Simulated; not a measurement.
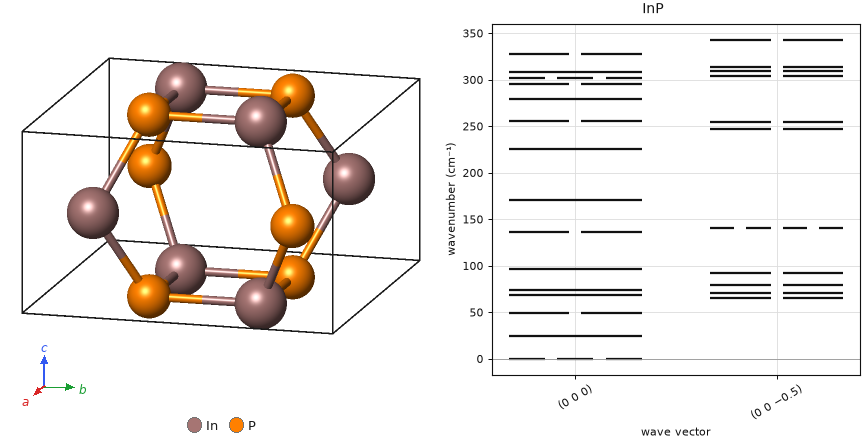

The picture above shows the phonon frequencies at several wave vectors (in fractions of the reciprocal vectors of the given cell) for InP, space group P4_2/mnm (No. 136) (cell built by us, not taken from a database). Imaginary frequencies are drawn as negative. The cell is drawn beside the plot.

Structure:
```xyz
8
Lattice="7.2767 0.0000 0.0000 0.0000 7.2767 0.0000 0.0000 0.0000 4.2157" Properties=species:S:1:pos:R:3 pbc="T T T"
In    4.9346    4.9346    0.0000
In    5.9804    1.2963    2.1079
In    2.3420    2.3420    0.0000
In    1.2963    5.9804    2.1079
P     5.9634    5.9634    2.1079
P     4.9516    2.3251    0.0000
P     1.3133    1.3133    2.1079
P     2.3251    4.9516    0.0000
```

Computed with an electronic-structure code: harmonic phonon frequencies at the irreducible points of a q mesh with atoms at rest in the given cell, q in fractions of the reciprocal cell vectors, no long-range term at q = 0, imaginary frequencies are negative, the first points where there are many; plane waves with PAW datasets. Level: PBE, no spin polarisation.

wave cutoff 420 eV; k mesh 6×6×8; occupations fixed; pressure 0 GPa; phonon method linear response; q mesh 1×1×2.

Question: Is the structure dynamically stable by these modes?

Answer: No frequency is imaginary, so the structure is stable to these displacements at the wave vectors computed.

Question: What is the highest frequency?

Answer: The highest mode among the wave vectors computed lies at 342.8 cm⁻¹, at (0 0 −0.5) (at the zone centre itself the field of polar modes is left out).

Note: response not fully shown to be converged on the k mesh.

Run time: the PBE phonon run behind this needed 5.1 min on 4 threads of Intel Xeon 6975P-C (Granite Rapids), with a peak memory of 6 GiB. Launch command: `dft run input.yaml --threads 4 --pin off --max-ram 8192MiB --backend cpu --events-out ev --progress --plain --runs-dir out`. The host was shared, and the program was a development build.
